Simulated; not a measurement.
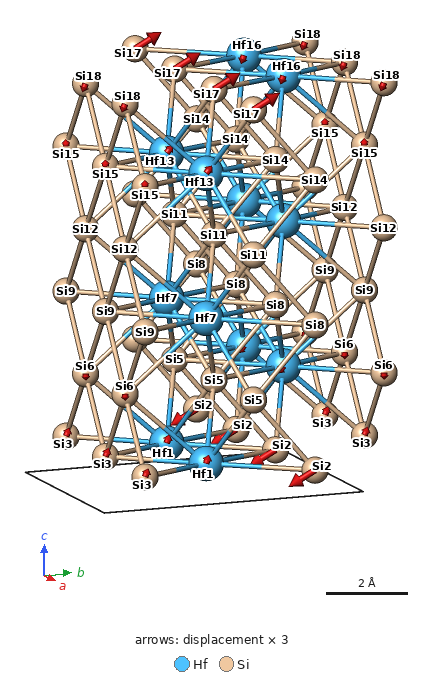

This is a relaxation of a slab of composition HfSi2 (cut from the Cmcm phase). The starting structure is drawn; red arrows show the displacements, 3 times their true length.

Style: ball-and-stick. Shown: the 2 × 1 repeat of the cell, outlined in the plane, without the vacuum (origin shifted), slightly off an axis.

The slab is the (0 0 1) face of HfSi2.

Method: DFT PBEsol, scalar-relativistic, plane waves, PAW. (plane-wave cutoff 420 eV; k-point mesh 10 × 5 × 1; occupations gaussian; smearing width 0.1 eV; no spin polarisation; dipole correction; atoms relaxed in a fixed cell; force threshold 0.02 eV/Å; at most 60 steps)

**Atoms of which element are displaced furthest, and by how much?**

Silicon: up to 0.26 Å, against 0.08 Å for hafnium.

**Describe the change and its energy.**

The energy falls by 0.559 eV per cell of the calculation in 3 accepted moves (4 points after the start). The largest force component goes from 1.1 to 0.02 eV/Å. The line search rejected the trial step at point 3 of the run, counted from 0. The largest moves relative to the structure's centre, 0.26 Å, are those of Si atoms. Largest moves by element: Si 0.26 Å, Hf 0.08 Å. The cell stays as it was. Some distances before and after: Hf–Si 2.931 → 2.746 Å, Hf–Hf 3.511 → 3.377 Å, Hf–Si 2.672 → 2.771 Å, Si–Si 2.576 → 2.487 Å. Bond angles that change, for instance: Hf–Si–Hf 77.0° → 83.3°, Si–Si–Si 90.2° → 94.4°, Hf–Si–Hf 86.2° → 82.4°. Cost: 4 min on 4 threads of Intel(R) Xeon(R) CPU @ 2.80GHz (Skylake/Cascade Lake), with other jobs on the host, peak memory 2.7 GiB.
